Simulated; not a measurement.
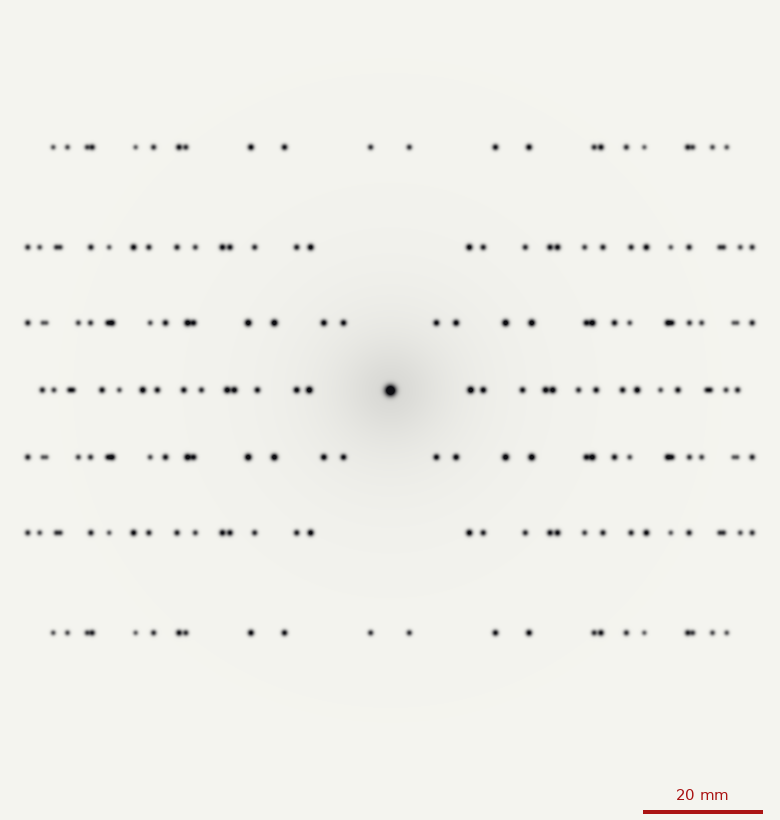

Simulated X-ray rotation photograph: Mo Kα radiation (λ = 0.7107 Å), cylindrical film of radius 57.3 mm unrolled, rotation axis vertical and normal to the beam, kinematic intensities without Lorentz or polarisation factors, the film spanning ±63° about the beam; spots down to d = 0.67 Å.

Q: What lattice repeat along the rotation axis do the layer lines give?

A: The first layer line lies 11.3 mm from the equator, so tan ν = 0.198, sin ν = 0.194 and the period is λ/sin ν = 3.66 Å. Further lines follow at 24.1, 41.1 mm.

The crystal is ThN, space group Fm-3m (No. 225), a = 5.177 Å. Structure: coordinates from a relaxation at fixed volume with DFT PBE, scalar-relativistic, plane waves, PAW; the starting structure was generated, so it need not be a known form of this composition.

Q: About which axis was it rotated?

A: About [110] (or an equivalent direction), whose length in the conventional cell is 7.322 Å; the F centring shortens the period to 1/2 of it.

Timing: the PBE fixed-volume relaxation behind this (2 atoms in its input) took 8.6 s (wall time) on 2 threads (processor not recorded). The program was a development build.
